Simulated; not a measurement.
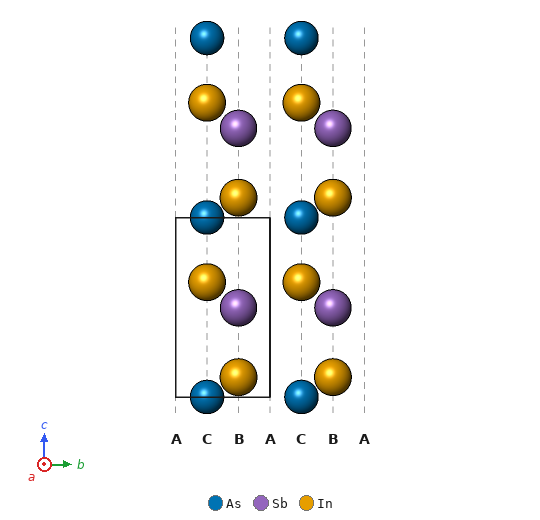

Projection along an edge of the hexagonal mesh, stacking direction c upwards. The dashed lines mark the three columns A (0, 0), B (1/3, 2/3) and C (2/3, 1/3). The sequence starts with the first layer at or above the cell's origin.

The compound is In₂SbAs, taken as the geometry relaxed with the program, DFT, r2SCAN, plane waves, PAW; the starting structure was generated, so it need not be a known form of this composition.

> Read off the stacking sequence over one period.

As(C) – In(B) – Sb(B) – In(C) (four layers in 7.36 Å).

> How are the As and Sb layers alone stacked?

As and Sb layers alone: CB, the hexagonal close-packed type.

> Which positions between or in the As and Sb layers do the other atoms fill?

In: two tetrahedral sites in each hexagonal cell.

Heights of the layers:

```
layer  atoms (column)  height (Å)  to next (Å)
    1           As(C)        0.01         0.81
    2           In(B)        0.82         2.84
    3           Sb(B)        3.66         1.05
    4           In(C)        4.71         2.65
```

The r2SCAN relaxation behind this (4 atoms in its input) needed 1.7 min (wall time) on 2 threads (processor not recorded). The program was a development build.
